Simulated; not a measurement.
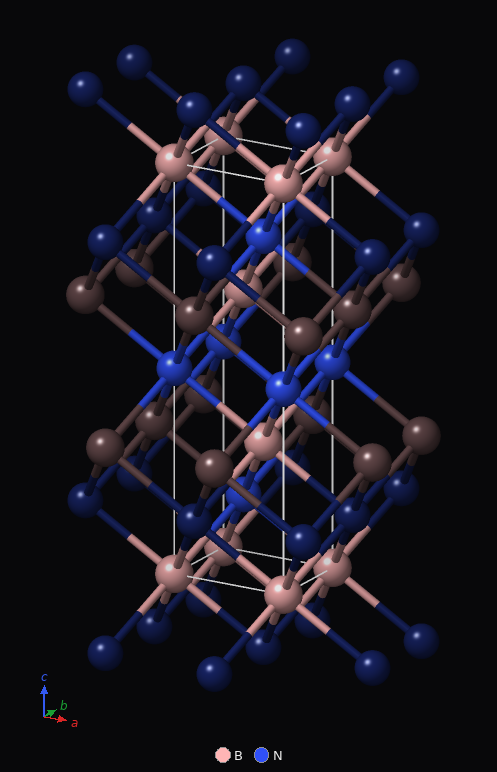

Drawn in the ball-and-stick manner and seen slightly off an axis. The edges of the conventional unit cell are marked. Bonds that leave the box are completed with the atoms at their other ends, in fainter colours.

BN, space group R-3m (No. 166), a = 2.469 Å, b = 2.469 Å, c = 6.369 Å, α = 90.00°, β = 90.00°, γ = 120.00°. The initial geometry was a structure type filled with these elements by a generator (whether the compound takes this form wasn't checked). The cell was then strained or its atoms displaced on purpose. A calculation with the program used it as input.

This one geometry was computed with an electronic-structure code (DFT, plane waves, PAW) at three levels of theory: r2SCAN, PBE and HSE06. It was relaxed with r2SCAN and then strained.

Q: Which level gives the highest pressure at this volume, and what does that say about its equilibrium volume?

A: Highest: PBE (-13.9 GPa), which points to the largest equilibrium volume. Lowest, with the smallest volume: HSE06 (-26.2 GPa). Levels within 0.5 GPa of each other can't be told apart.

Q: How does the band gap change with the level of theory?

A: PBE: a gap of 0.47 eV, indirect; r2SCAN: a gap of 0.58 eV, indirect; HSE06: a gap of 1.40 eV, indirect.

Q: Collect the results in a table.

A:
| level | cutoff (eV) | k-mesh of the run's cell | gap (eV) | pressure (GPa) |
| --- | --- | --- | --- | --- |
| r2SCAN | 500 | 12×12×12 | 0.58 | -17.8 |
| PBE | 420 | 12×12×12 | 0.47 | -13.9 |
| HSE06 | 420 | 8×8×8 | 1.40 | -26.2 |

Gaps are taken on the k-mesh, the band path or extra points of each run.

Wall times with 2 atoms in the input: PBE single point, 1.3 s; r2SCAN single point, 2.2 s; HSE06 single point, 23 s. They ran on 4 threads of Arm Neoverse N1. Launch command: `dft run input.yaml --threads 4 --pin off --max-ram 3686MiB --backend cpu --events-out ev --progress --plain --runs-dir out`. Each time covers all that its run computed. The hosts were shared, and the program was a development build.
